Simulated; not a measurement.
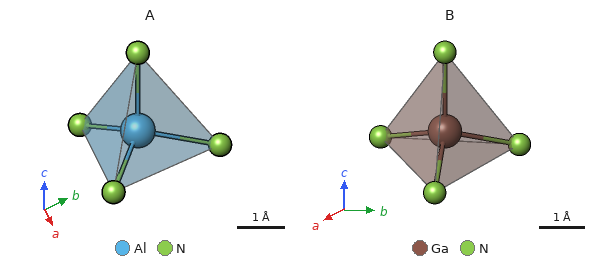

Coordination polyhedra in AlGaN2 (P3m1). Continuous shape measures are computed against ideal polyhedra (0 is ideal; above about 3 the distortion is strong). Source: the end point of a relaxation with DFT, PBE, plane waves, PAW; the starting structure was generated, so it need not be a known form of this composition.

Name each polyhedron.

A. AlN4: an essentially ideal tetrahedron (coordination number 4, S = 0.05; next best see-saw, S = 9.3); mean bond 1.92 Å.
B. GaN4: an essentially ideal tetrahedron (coordination number 4, S = 0.01; next best see-saw, S = 9.6); mean bond 1.96 Å.

The PBE relaxation behind this (4 atoms in its input) took 68 s (wall time) on 2 threads of Arm Neoverse N1. The host was shared, so the time is rough. The program was a development build.
